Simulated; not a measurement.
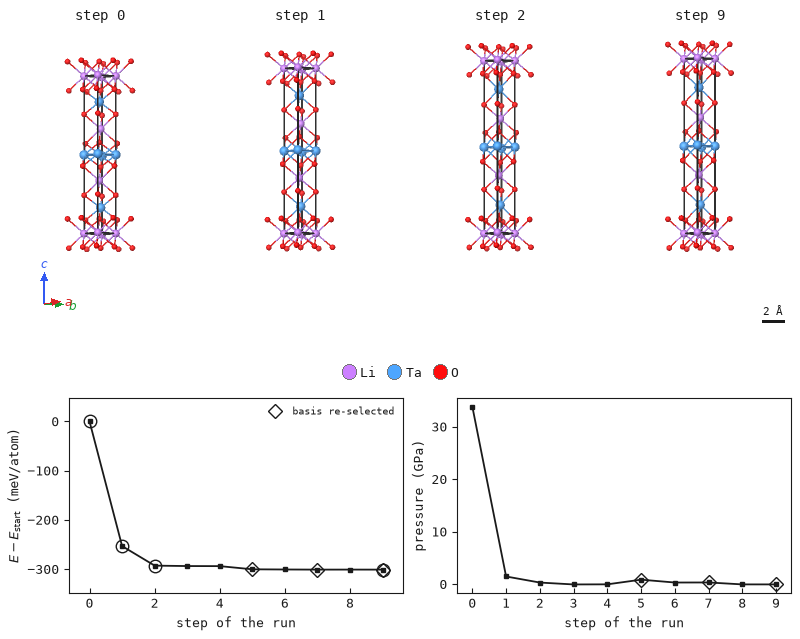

Frames of a relaxation of crystalline LiTaO$_{2}$ (built on the layered alpha-NaFeO2 type) (coarse preliminary run), marked on the history of the run. The picture is a ball-and-stick view of the conventional cell (3 times the calculation's cell), seen from a free direction. Lengths and directions refer to the drawn axes.

Method: DFT PBE, scalar-relativistic, plane waves, PAW. Set-up: plane-wave cutoff 420 eV; k-point mesh 6 × 6 × 6; occupations gaussian; smearing width 0.1 eV; no spin polarisation; cell and atoms relaxed; force threshold 0.05 eV/Å; at most 80 steps.

Describe the path.

Answer. The largest moves relative to the cell, 0.17 Å, are those of O atoms. Ta and Li stay in place. The volume changes by +4.9 %, with a 2.958 → 2.876 Å (−2.8 %), b 2.958 → 2.875 Å (−2.8 %), c 14.630 → 16.235 Å (+11.0 %). Among the contacts that change: Li–Ta 2.977 → 3.175 Å, O–Ta 2.040 → 2.176 Å, Ta–Ta 2.958 → 2.875 Å, Li–O 2.160 → 2.108 Å. Bond angles that change, for instance: Ta–O–Ta 92.9° → 82.7°, Li–O–Ta 90.2° → 95.6°, Li–O–Ta 175.4° → 177.8°. The space group stays R-3m (No. 166). After 6 accepted moves (9 points after the start) the energy has fallen by 301 meV per atom. The largest force component goes from 4.6 to 0.0026 eV/Å. Pressure: 33.83 GPa at the start and −0.03 GPa at the end. The SCF was repeated 3 times at an unchanged geometry on a basis and grid sized afresh for the cell, which shifted the energy by 6.4 meV per atom at most. Energy changes below include the shifts from bases selected anew. From step 0 to 1: O atoms move most (0.13 Å), volume +5.2 %, energy −253 meV per atom. From step 1 to 2: O atoms move most (0.06 Å), volume −2.0 %, energy −39.7 meV per atom. From step 2 to 9: O atoms move most (0.03 Å), volume +1.7 %, energy −8.1 meV per atom.

| step | E − E(0), meV/atom | largest force component, eV/Å | pressure, GPa | volume, Å³/atom | note |
| --- | --- | --- | --- | --- | --- |
| 0 | 0.00 | 4.6206 | 33.83 | 9.238 |  |
| 1 | -253.08 | 0.9264 | 1.48 | 9.720 |  |
| 2 | -292.74 | 0.2812 | 0.32 | 9.526 |  |
| 3 | -293.61 | 0.0442 | -0.04 | 9.616 |  |
| 4 | -293.77 | 0.0013 | -0.02 | 9.610 |  |
| 5 | -300.21 | 0.0003 | 0.87 | 9.610 | same geometry, new basis |
| 6 | -300.60 | 0.0100 | 0.32 | 9.666 |  |
| 7 | -300.85 | 0.0099 | 0.34 | 9.666 | same geometry, new basis |
| 8 | -300.79 | 0.0023 | -0.03 | 9.688 |  |
| 9 | -300.86 | 0.0026 | -0.03 | 9.688 | same geometry, new basis |

Timing: a run of the PBE cell relaxation behind this (4 atoms in its input) took 14 s on one thread of Intel Xeon at 2.7 GHz, with a peak memory of 0.35 GiB. Command: `dft run input.yaml --threads 1 --pin off --max-ram 2560MiB --backend cpu --events-out ev --progress --plain --runs-dir out`. The host was shared, and the program was a development build.
